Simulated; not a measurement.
## Electronic structure of SiO2 in real space

Input

```
crystal:
  lattice:
    - [1.3064491068, 0.7542787435, 4.9328318008]
    - [-1.3064491068, 0.7542787435, 4.9328318008]
    - [0.0, -1.508557487, 4.9328318008]
  atoms:
    - { symbol: Si, position: [0.2498807203, 0.2498807203, 0.2498807203] }
    - { symbol: O, position: [0.9898461761, 0.9898461761, 0.9898461761] }
    - { symbol: O, position: [0.8432699536, 0.8432699536, 0.8432699536] }
basis:
  ecutwfc: 420
kpoints:
  mp_grid: { grid: [12, 12, 12] }
hamiltonian:
  xc: pbe
  dispersion: d3bj
scf:
  occupations: { method: gaussian, width: 0.02 }
output:
  forces: true
  stress: true
  eigenvalues: true
  write_density: true
  write_potential: true
  elf: true
  volumetric_format: npy
relax:
  adjacent_minimum: "off"
  f_tol: 0.01
  max_steps: 80
  cell: { stress_tol: 0.05 }
```

Command:

```sh
dft run input.yaml --threads 1 --pin off --max-ram 2560MiB --backend cpu --events-out ev --progress --plain --runs-dir out
```

Below, planes, directions and counts refer to the conventional cell (a = 2.61 Å, b = 2.61 Å, c = 14.84 Å, α = 90.00°, β = 90.00°, γ = 120.00°).

The fields are those of the relaxed geometry.

Space group R3m; a structure generated by program, which may or may not match a known phase.

Computed with an electronic-structure code, DFT PBE+D3(BJ), scalar-relativistic, plane waves, PAW.

The density is the valence pseudo-density of a PAW calculation; it isn't the true density close to the nuclei.

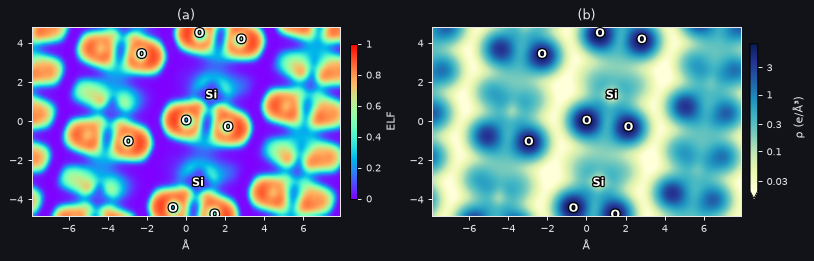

Figure 1. (a) electron localisation function; (b) valence charge density (pseudo) on the (111) plane of the conventional cell.

Q: Describe what can be read from this map.

A:
- The section cuts through Si and O sites.
- Atoms just off the plane (Si, 0.3 Å away and O, 0.4 Å away) can leave unmarked features too.
- Si–O (1.86 Å): the density is about 0.82 e/Å³ at the midpoint; the ELF peaks at about 0.85 between the atoms.
- Between the atoms the lowest density in this plane is 0.01 e/Å³.
- The ELF also peaks beside O, away from the bonds: lone-pair regions.

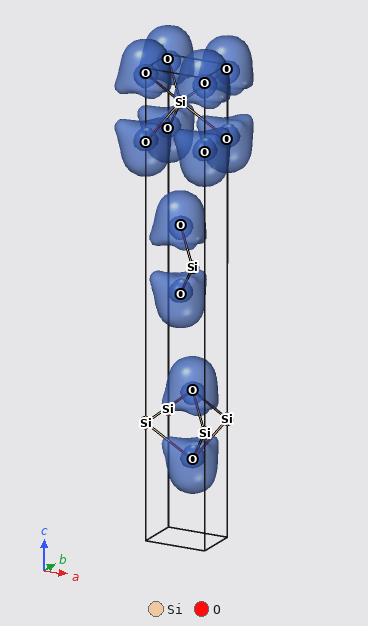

Figure 2. Isosurface of the electron localisation function at 0.7 (blue), seen slightly off an axis. Only the valence region is drawn (cores and ρ < 0.01 e/Å³ removed). Sticks mark near contacts.

Q: What do the ELF domains correspond to?

A: The surface consists of six regions on O in which the atom's valence shell and bonds are merged, counted in one cell of 9 atoms. Any copies at cell faces, edges or corners count once.

Q: Does the calculation make it a metal, or give it a gap?

A: It is gapped, with a Kohn–Sham gap of 3.1 eV at the computed k-points (the band edges may lie off the mesh, which would make the gap smaller).

The PBE+D3(BJ) cell relaxation behind this (3 atoms in its input) took 41 s of wall time on one thread of AMD EPYC 7R43 (Zen 3), with a peak memory of 0.44 GiB. The host was shared, and the program was a development build.
